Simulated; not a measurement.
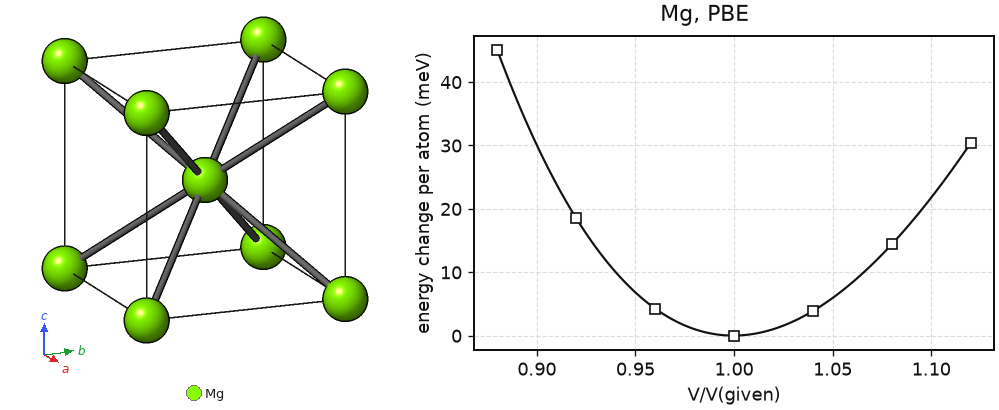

Plotted: energy change per atom against V/V(given) for Mg, space group Im-3m (No. 229). The conventional cell is drawn beside the plot.

Starting cell:
```
CELL_PARAMETERS angstrom
-1.78964 1.78964 1.78964
1.78964 -1.78964 1.78964
1.78964 1.78964 -1.78964
ATOMIC_POSITIONS crystal
Mg 0.00000 0.00000 0.00000
```

Computed with an electronic-structure code: plane-wave DFT, scalar-relativistic PAW made under PBE with cores redone for the functional, no dispersion; the given relaxed cell is scaled uniformly, energy at zero smearing counts from the unscaled cell, pressure at the given Fermi-Dirac smearing is positive in compression. Level: PBE, no spin polarisation.

```csv
setting,value
wave cutoff,420 eV
smearing width,0.1 eV
k mesh,14×14×14
```

V(given) is 22.93 Å³/atom.

From this curve and the settings, what does the calculation give for the pressure at the same points?

The pressure falls from 5.86 GPa at V/V(given) 0.88 to −3.15 GPa at 1.12, and changes sign near 1.00.

| V/V(given) | pressure (GPa) |
| --- | --- |
| 0.88 | 5.86 |
| 0.92 | 3.51 |
| 0.96 | 1.59 |
| 1.00 | 0.02 |
| 1.04 | −1.26 |
| 1.08 | −2.30 |
| 1.12 | −3.15 |

Run times: 7 timed runs behind this (PBE equation of state) took 2 to 3 s of wall time each (median 2.3 s), on one thread of Intel Xeon Platinum 8259CL (Skylake/Cascade Lake). Launch command: `dft run input.yaml --threads 1 --pin off --max-ram 3584MiB --backend cpu --events-out ev --progress --plain --runs-dir out`. The hosts were shared, and the program was a development build.
